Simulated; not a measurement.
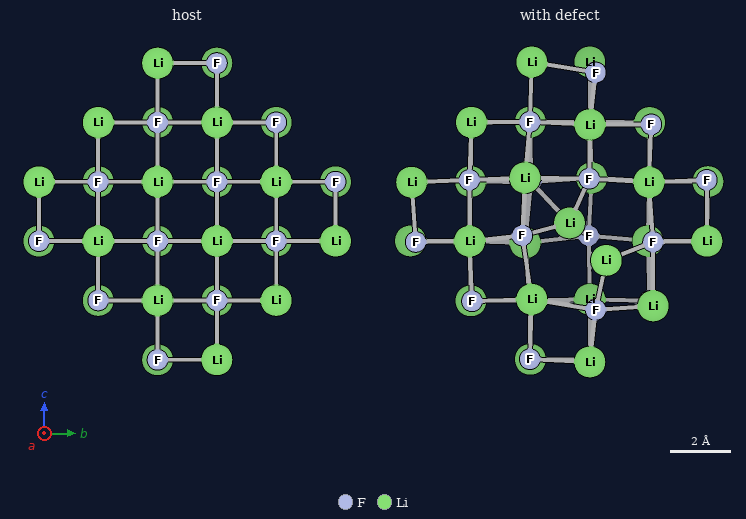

Left: perfect LiF. Right: the same region with one point defect, after relaxing the atoms in a supercell of 64 sites. The picture is a ball-and-stick view of the atoms within 5.4 Å of one point, in a slice 5.0 Å thick across the line of sight, seen along the a axis.

Theory: DFT, PBEsol, PAW, plane waves. Settings: plane-wave cutoff 420 eV; k-point mesh 1 × 1 × 1; mesh shifted by (0.25, 0.25, 0.25); collinear spin. Fermi-Dirac smearing of 0.01 eV. The axes drawn are those of the host's conventional cell.

### What kind of defect was made?

An extra lithium atom is put between the host's atoms (an interstitial).

The charge state of the cell is 0.

### What does the relaxation do around it?

The Li atom starts at a place that has, in the undisturbed host, about 4 Li at 1.73 to 1.74 Å, 4 F at 1.73 to 1.74 Å around it and ends with 3 F at 1.76 to 1.77 Å. Of the host's atoms, a lithium atom moves furthest from its site, by 1.02 Å. The Li atom itself moves about 0.58 Å from where it was put, the exact value depending on how a shift of the host is counted. The cell's net moment is 1.00 μB.

Limits of the set-up: the periodic images lie only 8.0 Å apart, so the values are limited by the cell's size.

Timing: a run of the PBEsol relaxation behind this (65 atoms in its input) took 56 s of wall time on 8 threads of Intel Xeon 6975P-C. The command was `dft run in.yaml --threads 8 --pin off --max-ram 13300MiB --runs-dir r --events-out ev --progress --plain`. The machine was shared, so the time is rough. The program was a development build.
